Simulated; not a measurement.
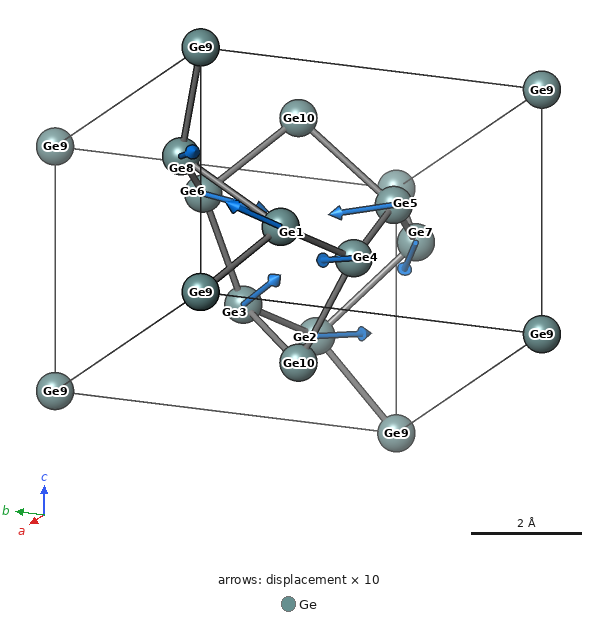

This is a relaxation of solid Ge (a generated structure, set up in P42_12) (coarse preliminary run). The starting structure is drawn; blue arrows show the displacements (the part carried along by the change of the cell is left out), 10 times their true length.

A ball-and-stick model of the cell of the calculation, seen from a free direction.

The calculation used DFT PBE, scalar-relativistic, plane waves, PAW. Set-up: plane-wave cutoff 420 eV; k-point mesh 4 × 4 × 4; occupations gaussian; smearing width 0.1 eV; no spin polarisation; cell and atoms relaxed; force threshold 0.04 eV/Å; at most 70 steps.

What did the optimiser do to the structure, and how much energy did it gain?

Answer. Over 8 accepted moves (10 points after the start) the energy falls by 225 meV per atom. Largest force component: 0.52 eV/Å at the start, 0.015 eV/Å at the end. The pressure goes from 13.97 to −0.14 GPa. The SCF was repeated twice at an unchanged geometry on a basis and grid sized afresh for the cell, which shifted the energy by 10.9 meV per atom at most. The largest moves relative to the cell, 0.13 Å, are those of 8 atoms (Ge1, Ge2, Ge3, Ge4 and others). Ge6 goes roughly along [−1 −3 −1]. Cell: a = b 6.781 → 6.841 Å (+0.9 %), c 4.671 → 5.638 Å (+20.7 %). Volume +22.8 %. Among the contacts that change: Ge1–Ge3 2.384 → 2.567 Å, Ge1–Ge9 2.359 → 2.528 Å, Ge1–Ge8 2.513 → 2.605 Å. Bond angles that change, for instance: Ge1–Ge9–Ge2 97.8° → 82.7°, Ge1–Ge9–Ge8 102.2° → 113.1°, Ge7–Ge2–Ge9 94.9° → 105.9°. The space group stays P42_12 (No. 90). Cost: 3.2 min on 1 thread of Intel(R) Xeon(R) 6975P-C (Granite Rapids), with other jobs on the host, peak memory 0.67 GiB.
